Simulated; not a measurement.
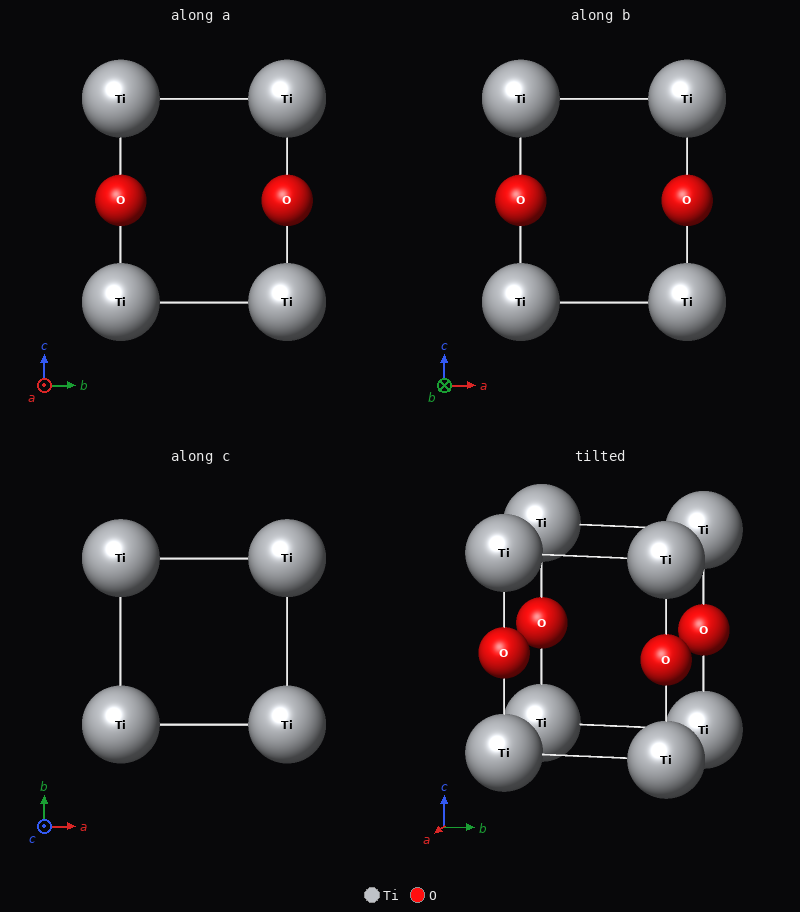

Drawn in the spheres-only manner and seen along the a axis, along the b axis, along the c axis and slightly off an axis. Thin lines show the conventional unit cell, with boundary atoms drawn in all their periodic places.

Lattice parameters: a = 3.009 Å, b = 3.009 Å, c = 3.680 Å, α = 90.00°, β = 90.00°, γ = 90.00°. Put a along x and b in the xy plane.

Turn the picture into a POSCAR file.

```
Ti O
1.0
     3.009    0.000    0.000
     0.000    3.009    0.000
     0.000    0.000    3.680
Ti O
1 1
Direct
  0.0000 0.0000 0.0000
  0.0000 0.0000 0.5000
```

Its origin is a random cell made by a generator, so it need not be a real form of the compound. Earlier steps of the study may have refined or changed the cell and positions. It was run through an electronic-structure code as a DFT input.

The PBE single point behind this (2 atoms in its input) needed 38 s (wall time) on one thread of Arm Neoverse V2, with a peak memory of 0.54 GiB. The host was shared, so the time is rough. The program was a development build.
